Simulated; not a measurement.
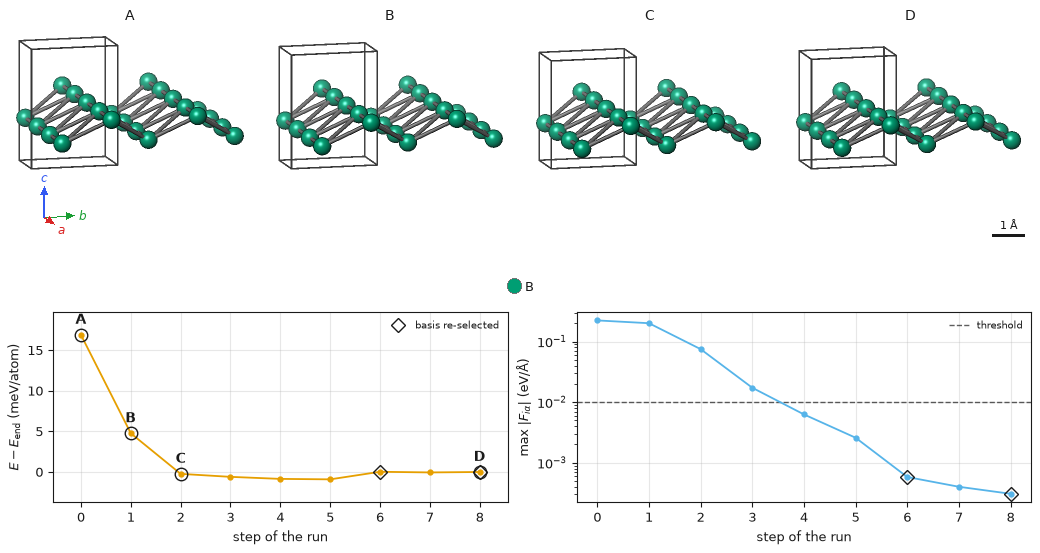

Frames of a relaxation of solid B (a generated structure, set up in Pmmn), marked on the history of the run. A ball-and-stick model of the cell of the calculation, repeated 4 × 2 × 1 with one cell outlined, seen slightly off an axis.

The run lets cell and atoms move.

Level of theory: Kohn-Sham DFT of a periodic cell, LDA, built-in PAW.

Input
```yaml
crystal:
  lattice:
    - [1.62456, 0.0, 0.0]
    - [0.0, 2.86615, 0.0]
    - [0.0, 0.0, 3.9144]
  atoms:
    - { symbol: B, position: [0.0, 0.5, 0.60926] }
    - { symbol: B, position: [0.5, 0.0, 0.39074] }
hamiltonian:
  xc: lda
  pseudopotentials: { kind: paw }
kpoints:
  mp_grid: { grid: [16, 9, 7] }
scf:
  occupations: { method: fermi_dirac, width: 0.05 }
output:
  forces: true
  stress: true
  eigenvalues: true
relax:
  f_tol: 0.01
  max_steps: 40
  cell: { stress_tol: 0.05 }
```

Command:
```bash
dft run input.yaml --threads 2 --pin off --max-ram 5632MiB --backend cpu --events-out ev --progress --plain --runs-dir out
```

Q: Describe the path.

A: Over 6 accepted moves (8 points after the start) the energy falls by 16.9 meV per atom. Largest force component: 0.22 eV/Å at the start, 0.00031 eV/Å at the end. Pressure: −6.15 GPa at the start and −0.01 GPa at the end. At 2 points the geometry stayed and the basis and grid were re-selected for the new cell (energy shift of 0.9 meV per atom at most each time). The largest moves relative to the cell, 0.015 Å, are those of B atoms. The drawn cell changes as follows: a 1.625 → 1.617 Å (−0.4 %), b 2.866 → 2.823 Å (−1.5 %), c 3.914 → 3.586 Å (−8.4 %); the volume changes by −10.2 %. Some distances before and after: B–B 1.856 → 1.819 Å, B–B 1.625 → 1.617 Å. The space group stays Pmmn (No. 59). Energy changes below include the shifts from bases selected anew. From step 0 to 1: B atoms move most (0.02 Å), volume −5.7 %, energy −12.1 meV per atom. From step 1 to 2: volume −6.0 %, energy −5.0 meV per atom. From step 2 to 8: volume +1.4 %, energy +0.2 meV per atom.

| step | E − E(0), meV/atom | largest force component, eV/Å | pressure, GPa | volume, Å³/atom | note |
| --- | --- | --- | --- | --- | --- |
| 0 | 0.00 | 0.2234 | -6.15 | 9.113 |  |
| 1 | -12.13 | 0.2009 | -3.45 | 8.590 |  |
| 2 | -17.13 | 0.0750 | -0.03 | 8.071 |  |
| 3 | -17.50 | 0.0173 | 0.85 | 8.235 |  |
| 4 | -17.75 | 0.0063 | -0.12 | 8.233 |  |
| 5 | -17.80 | 0.0026 | -0.01 | 8.215 |  |
| 6 | -16.87 | 0.0006 | -0.16 | 8.215 | same geometry, new basis |
| 7 | -16.95 | 0.0004 | 0.00 | 8.186 |  |
| 8 | -16.90 | 0.0003 | -0.01 | 8.186 | same geometry, new basis |

The LDA cell relaxation behind this (2 atoms in its input) took 7 s of wall time on 2 threads of Arm Neoverse V2, with a peak memory of 0.29 GiB. The host was shared, and the program was a development build.
